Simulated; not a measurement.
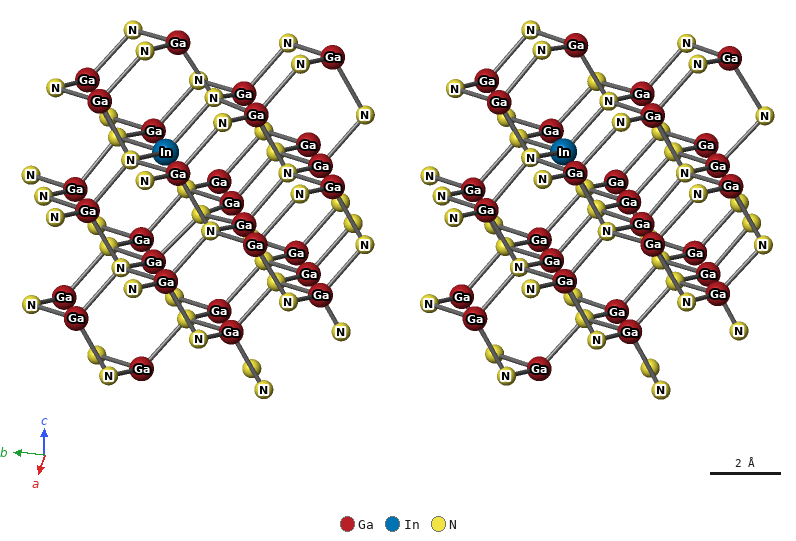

Two geometries of a defect cell of composition Ga31InN32 (cell charge +1), drawn at one scale. One is the start of a relaxation, the other its converged end. A ball-and-stick model of the atoms within 5.8 Å of the atom that moves most (axes of the cell of the calculation (origin shifted)), seen from a free direction.

All numbers below come from DFT, PBEsol, PAW, plane waves. Settings: plane-wave cutoff 420 eV; k-point mesh 1 × 1 × 1; mesh shifted by (0.25, 0.25, 0.25); collinear spin; atoms relaxed in a fixed cell; force threshold 0.03 eV/Å; at most 80 steps.

Which of the two is the end point?

Answer. The left one is the relaxed one. An N atom moves most: 0.17 Å along [1 −1 −1]. Largest moves by element: N 0.17 Å, Ga 0.08 Å, In 0.03 Å. The cell stays as it was. Near-neighbour distances that change, for instance: In–N 1.924 → 2.100 Å, In–N 1.958 → 2.103 Å, In–N 2.002 → 2.103 Å, Ga–N 1.861 → 1.932 Å. Bond angles that change, for instance: Ga–N–Ga 107.3° → 113.0°, Ga–N–In 111.7° → 106.0°, N–Ga–N 110.5° → 105.4°. Over 4 geometry steps the energy falls by 1.653 eV per cell of the calculation. The largest force component goes from 2.5 to 0.029 eV/Å.

Limits of the set-up: the cell is charged, on a uniform background, and energies carry no finite-size correction.

Run time: the PBEsol relaxation behind this (64 atoms in its input) took 7.2 s of wall time on one NVIDIA GB300 GPU, with 8 threads of Arm Neoverse V2. The command was `dft run in.yaml --threads 8 --pin off --max-ram 118750MiB --runs-dir r --events-out ev --progress --plain --backend cuda --devices 0,`. The host was shared, and the program was a development build.
